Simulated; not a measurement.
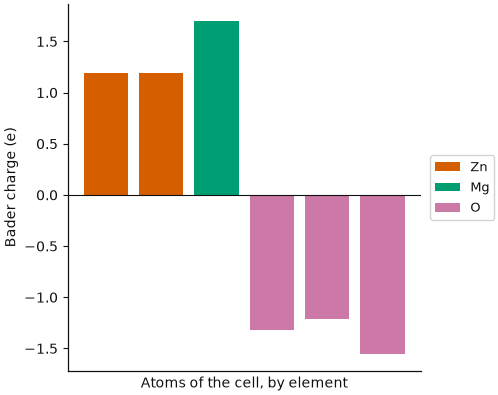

Bader charges of the atoms (positive: electrons lost). System: MgZn₂O₃, space group P3m1 (No. 156), 6 atoms in the cell. Level of theory: DFT PBE, scalar-relativistic, plane waves, PAW, no spin polarisation, 12×12×4 k mesh, 420 eV cutoff, Gaussian smearing of 0.02 eV.

The Bader charges are Mg +1.70 e, Zn +1.19 e and O from −1.56 to −1.21 e. Summed over the cell, Zn gives up most (2.4 e) and O takes most (4.1 e). The charges of the O atoms differ by up to 0.35 e, so they sit on unlike sites.

The structure is an invented one, so it need not be a known or stable phase.

Time and hardware: the PBE single point behind this took 4 min (wall time) on one thread of Intel Xeon at 2.5 GHz (Skylake/Cascade Lake). Shared host; development build.
